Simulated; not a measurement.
System: NiAs-type BeS, space group P6_3/mmc, 4 atoms in the cell, relaxed with r2SCAN; a = 3.300 Å, c = 5.255 Å (hexagonal axes). Starting point: PBE, norm-conserving set, no spin polarisation, no spin-orbit coupling, 6×6×4 k mesh, 1800 eV cutoff, fixed occupations. Many-body step: G0W0 with empty bands 186, screening cutoff 140 eV and frequency treatment contour deformation.

In PBE the smallest gap over these k points is 1.47 eV, with direct gaps of 3.45 eV at Γ, 3.75 eV at M and 5.18 eV at K.

Question: What does G0W0 give?

Answer: Over the k points that were corrected, the smallest gap goes from 1.47 eV in PBE (Γ to K) to 2.19 eV in G0W0 (Γ to K), a change of +0.72 eV (+48 %). Counted from the valence top, the lowest empty level moves by +0.91 eV at Γ, +0.76 eV at M and +0.72 eV at K; over the 14 points that were corrected the shifts run from +0.72 to +0.93 eV: a spread of 0.21 eV on a mean of 0.84 eV, so one scissor shift describes this level only roughly. The top filled level also moves against the valence top, by −0.12 eV at K. Down to 3.7 eV under the top, the filled levels drop by about 0.03 eV more for each eV of depth, so the valence band is stretched by about 3 %.

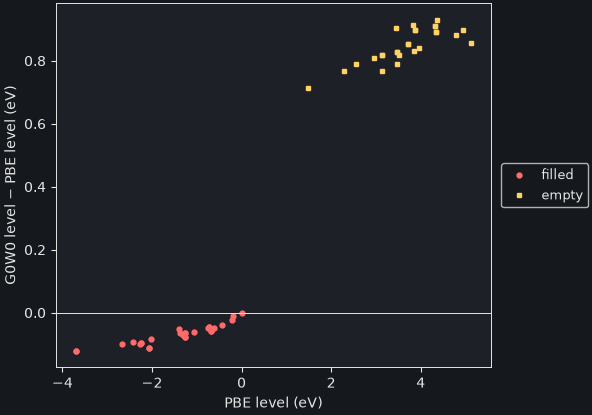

Change of each level from PBE to G0W0 against its PBE energy, both sets counted from their own valence top.

| k point | PBE direct gap (eV) | G0W0 direct gap (eV) |
| --- | --- | --- |
| Γ | 3.45 | 4.36 |
| M | 3.75 | 4.57 |
| K | 5.18 | 6.02 |

The k mesh is thin for GW. The usual form of BeS is zincblende. Bands, cutoffs and mesh are finite, so these values aren't at the basis limit.

Timing: the run behind this (4 atoms in its input) took 4 min (wall time) on 2 threads of Arm Neoverse V2, with a peak memory of 1.3 GiB. Launch command: `dft run input.yaml --threads 2 --pin off --max-ram 3686MiB --backend cpu --events-out ev --progress --plain --runs-dir out`. The host was shared with other jobs. The program was a development build.
